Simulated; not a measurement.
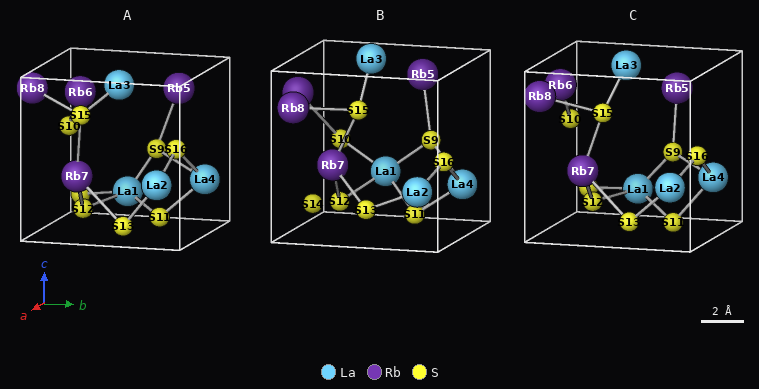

3 geometries from one relaxation of an amorphous cell of composition RbLaS₂ (coarse preliminary run), in shuffled order. The picture is a ball-and-stick view of the cell of the calculation, seen slightly off an axis.

All numbers below come from DFT PBEsol, scalar-relativistic, plane waves, PAW. Set-up: plane-wave cutoff 420 eV; k-point mesh 1 × 1 × 1; occupations gaussian; smearing width 0.05 eV; no spin polarisation; cell relaxed at fixed shape; force threshold 0.05 eV/Å; at most 45 steps.

Question: Put them in the order of the run, from the start to the converged end.

Answer: A, C, B. They are steps 0, 13, 32, at +133 meV per atom, +28.6 meV per atom relative to the last. Over 29 accepted moves (32 points after the start) the energy falls by 133 meV per atom. Largest force component: 1 eV/Å at the start, 0.048 eV/Å at the end. Pressure: 1.75 GPa at the start and 0.03 GPa at the end. The line search rejected the trial steps at points 21, 28 of the run, counted from 0. At 1 point the geometry stayed and the basis and grid were re-selected for the new cell (energy shift of 0.2 meV per atom at most each time). Rb6 moves most relative to the cell: 1.75 Å roughly along [1 −3 −1]. By element the largest moves are Rb 1.75 Å, S 1.42 Å, La 1.01 Å. Cell: a = b = c 8.010 → 8.389 Å (+4.7 %). Volume +14.9 %. Among the contacts that change: Rb6–S15 3.819 → 6.631 Å, Rb5–S10 3.265 → 5.524 Å, Rb8–S13 3.705 → 5.916 Å, Rb8–S11 4.040 → 6.235 Å. New near contacts form: La1–S10 (4.34 → 2.90 Å), Rb6–S9 (5.52 → 3.40 Å). Near contacts open: La1–S14 (2.84 → 4.65 Å), Rb5–S10 (3.27 → 5.52 Å), Rb6–S15 (3.82 → 6.63 Å), Rb7–S14 (3.41 → 4.98 Å). Bond angles that change, for instance: La2–S10–Rb6 163.3° → 101.5°, Rb5–S15–Rb8 150.6° → 93.4°, La4–S9–Rb5 91.7° → 148.4°.

Limits of the set-up: the periodic images lie only 8.0 Å apart, so the values are limited by the cell's size.

The PBEsol cell relaxation behind this (16 atoms in its input) took 27 s of wall time on 8 threads of Arm Neoverse V2, with a peak memory of 0.61 GiB. The command was `dft run input.yaml --threads 8 --pin off --max-ram 14336MiB --backend cpu --events-out ev --progress --plain --runs-dir out`. The host was shared with other jobs. The program was a development build.
